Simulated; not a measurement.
System: AgAu.

Input

```
crystal:
  lattice:
    - [2.943940752, 0.0, 0.0]
    - [0.0, 2.943940752, 0.0]
    - [0.0, 0.0, 4.1227284361]
  atoms:
    - { symbol: Ag, position: [0.0, 0.0, 0.0] }
    - { symbol: Au, position: [0.5, 0.5, 0.5] }
basis:
  ecutwfc: 420
kpoints:
  mp_grid: { grid: [18, 18, 14] }
hamiltonian:
  xc: pbe
scf:
  occupations: { method: gaussian, width: 0.1 }
output:
  forces: true
  stress: true
  eigenvalues: true
  write_density: true
  write_potential: true
  elf: true
  volumetric_format: npy
relax:
  adjacent_minimum: "off"
  f_tol: 0.01
  max_steps: 80
  cell: { stress_tol: 0.05 }
```

Run with:

```sh
dft run input.yaml --threads 1 --pin off --max-ram 2048MiB --backend cpu --events-out ev --progress --plain --runs-dir out
```

Below, planes, directions and counts refer to the conventional cell (a = 2.92 Å, b = 2.92 Å, c = 4.19 Å, α = 90.00°, β = 90.00°, γ = 90.00°).

The fields are those of the run's last geometry, not of the input's.

Space group P4/mmm; a structure generated by program, which may or may not match a known phase.

All numbers below come from an electronic-structure code, DFT PBE, scalar-relativistic, plane waves, PAW.

What will maps of the valence pseudo-density and electron localisation function show?

Answer. Ag–Ag (2.92 Å): ρ is about 0.19 e/Å³ halfway; the ELF is about 0.15 at the midpoint: no localised pair shows between them.
Au–Au (2.92 Å): ρ is about 0.26 e/Å³ halfway; the ELF is about 0.20 at the midpoint; no shared electron pair shows on this line.
Ag–Au (2.94 Å): the density is about 0.23 e/Å³ at the midpoint; the ELF is about 0.20 at the midpoint: no localised pair shows between them.

Metal or insulator at this level of theory?

Answer. It has no gap at the Fermi level in this calculation.

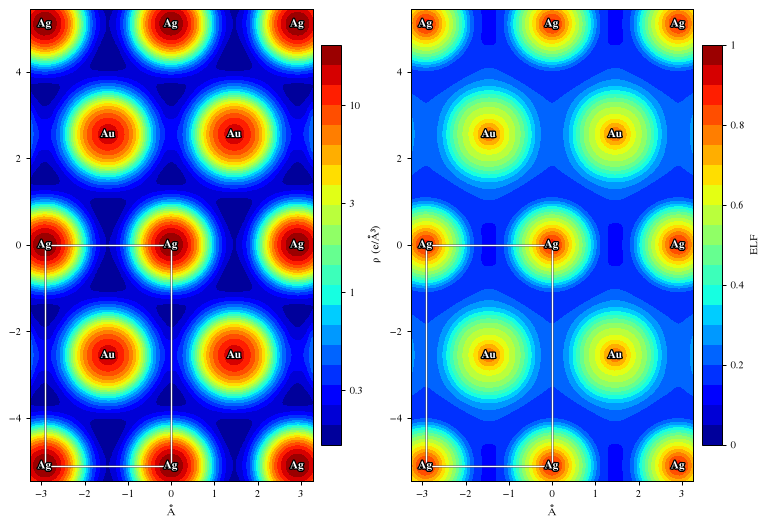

Computed valence pseudo-density and electron localisation function on the (101) plane of the conventional cell, in this order. 

The density is the valence pseudo-density of a PAW calculation; it isn't the true density close to the nuclei.

The PBE cell relaxation behind this (2 atoms in its input) took 42 s (wall time) on one thread of Intel Xeon 6975P-C (Granite Rapids), with a peak memory of 0.63 GiB. The host was shared, so the time is rough. The program was a development build.
